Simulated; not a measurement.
System: MgTe, space group P6_3mc (No. 186) (cell built by us, not taken from a database).

Starting cell:
```xyz
4
Lattice="4.5319 0.0000 0.0000 -2.2659 3.9247 0.0000 0.0000 0.0000 7.3805" Properties=species:S:1:pos:R:3 pbc="T T T"
Mg    0.0000    2.6165   -0.0045
Mg    2.2659    1.3082    3.6858
Te    0.0000    2.6165    2.7722
Te    2.2659    1.3082    6.4625
```

Computed with an electronic-structure code: Born effective charges by linear response at the zone centre, in units of the proton charge, Cartesian axes of the given cell; DFT, r2SCAN, plane waves, PAW. Level: r2SCAN, no spin polarisation.

periodic directions 3; potentials PAW; wave cutoff 500 eV; k mesh 6×6×4.

Describe the result: the mean Born effective charge of each atom. The cases: Mg 1; Mg 2; Te 1; Te 2.

All are equal in size, 1.90 e, and the charges add up to 0.00 e. The diagonal components of each atom differ by at most 0.08 e.

| atom | mean Born effective charge (e) | Born charge xx (e) | Born charge zz (e) |
| --- | --- | --- | --- |
| Mg 1 | 1.898 | 1.87 | 1.954 |
| Mg 2 | 1.898 | 1.87 | 1.954 |
| Te 1 | −1.898 | −1.87 | −1.954 |
| Te 2 | −1.898 | −1.87 | −1.954 |

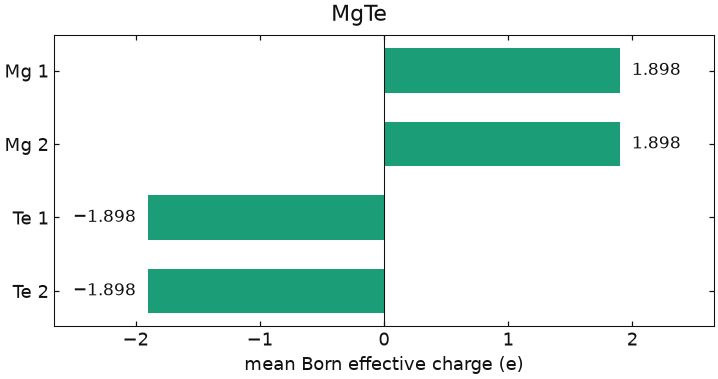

The run behind this (4 atoms in its input) took 3.2 min (wall time) on 2 threads of AMD EPYC 7R13 (Zen 3), with a peak memory of 2.2 GiB. Launch command: `dft run input.yaml --threads 2 --pin off --max-ram 29491MiB --backend cpu --events-out ev --progress --plain --runs-dir out`. The host was shared, so the time is rough. The program was a development build.
